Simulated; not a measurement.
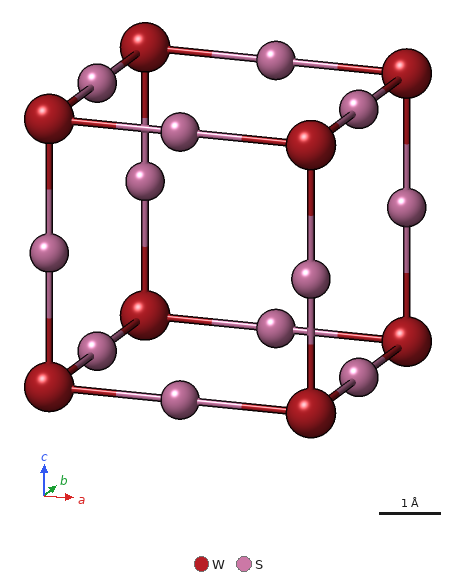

Phonons of a crystal of WS3 (a generated structure), space group Pm-3m (No. 221), at the zone centre. A ball-and-stick model of the cell of the calculation, seen slightly off an axis.

Computed with DFT LDA, scalar-relativistic, plane waves, PAW.

Input file:
```yaml
crystal:
  lattice:
    - [4.6115733525, 0.0, 0.0]
    - [0.0, 4.6115733525, 0.0]
    - [0.0, 0.0, 4.6115733525]
  atoms:
    - { symbol: W, position: [0.0, 0.0, 0.0] }
    - { symbol: S, position: [0.0, 0.0, 0.5] }
    - { symbol: S, position: [0.0, 0.5, 0.0] }
    - { symbol: S, position: [0.5, 0.0, 0.0] }
basis:
  ecutwfc: 420
kpoints:
  mp_grid: { grid: [10, 10, 10] }
hamiltonian:
  xc: lda
scf:
  occupations: { method: fermi_dirac, width: 0.15 }
output:
  eigenvalues: true
phonons:
  method: dfpt
  eigenvectors: true
```

Launched with:
```bash
dft run input.yaml --threads 2 --pin off --max-ram 7168MiB --backend cpu --events-out ev --progress --plain --runs-dir out
```

The frequencies depend somewhat on the k-mesh and the smearing.

Give the spectrum at this point.

The calculation's cell holds 4 atoms, so there are 9 optical modes, in 3 levels. The optical modes span 2T₁u + T₂u. No level is unstable.

| level | symmetry | frequency (cm⁻¹) | activity |
| --- | --- | --- | --- |
| 1 | T₁u | 95 | infrared-active |
| 2 | T₂u | 116 | silent |
| 3 | T₁u | 401 | infrared-active |

In this calculation the crystal has no gap, so free carriers would screen its infrared response.

The modes drawn as arrows (one member of each degenerate set):

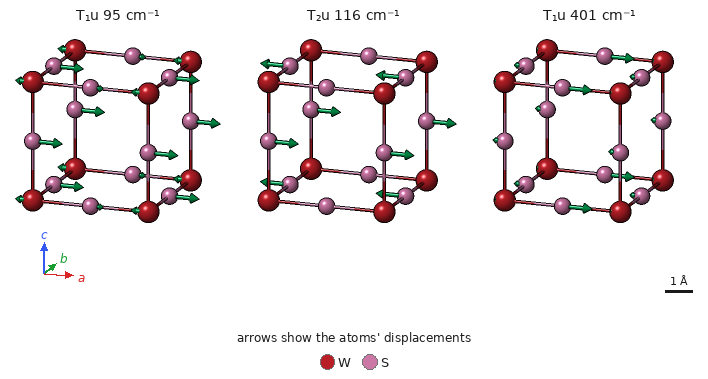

Timing: the LDA phonon run behind this took 80 s of wall time on 2 threads of Intel Xeon Platinum 8259CL (Skylake/Cascade Lake), with a peak memory of 1.7 GiB. The host was shared with other jobs. The program was a development build.
